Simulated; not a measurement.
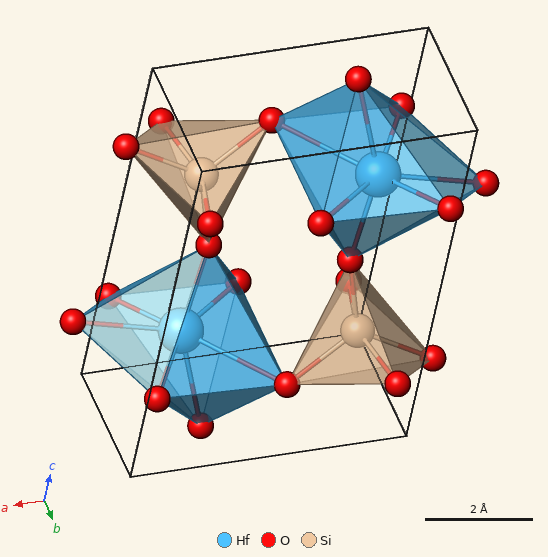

Crystal structure, polyhedral style, seen from a general direction. The conventional unit cell is outlined; an atom on or near a face, edge or corner is repeated at each equivalent position. A few atoms beyond the faces are included.

HfSiO$_{4}$, space group P2_1/m (No. 11), a = 5.35 Å, b = 3.58 Å, c = 6.81 Å, α = 90.00°, β = 101.72°, γ = 90.00°.

Setup: difference of finished runs, DFT, HSE06, plane waves, PAW; plane-wave cutoff 420 eV.

### Metal or not?

An insulator at this level, with a gap of 6.36 eV.

Provenance: a structure type filled with these elements by a generator (whether the compound takes this form wasn't checked). Earlier steps of the study, as a rule a relaxation of our own, may have changed the cell and positions, so they can lie some per cent off the listed ones. The program was used for an electronic-structure calculation on it.
